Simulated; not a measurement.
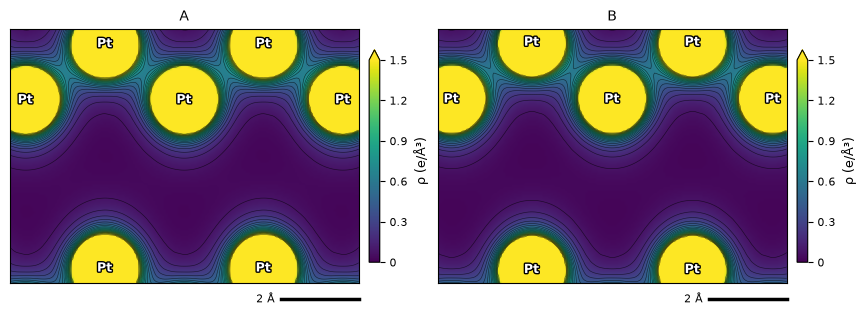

Pt. The valence pseudo-density of two cells that differ in size, on the (11̄0) plane of each (indices in the axes of the calculation cell), at one length scale and on one colour scale; one has 24.1 and the other 25.0 Å³ an atom.

The calculation used DFT, PBE, plane waves (420 eV) with PAW, scalar-relativistic.

In a PAW calculation such maps are meaningful between the atoms, not at the nuclei.

Q: Which is the denser cell? Describe the effect of the change.

A: Panel A is the smaller cell, by 4 % in volume. From the larger cell to the smaller, the shortest Pt–Pt contact goes from 2.53 to 2.50 Å, and the density at its midpoint from 0.6 to 0.64 e/Å³; the pressure goes from −3.7 to 0.2 GPa; the largest moment (Pt) goes from 0.4 to 0.2 μB.

Timing: of two timed runs behind this (PBE equation of state; inputs of 2 atoms), the shorter needed 14 s of wall time and the longer 17 s, on 2 threads of Arm Neoverse V1. The hosts were shared, and the program was a development build.
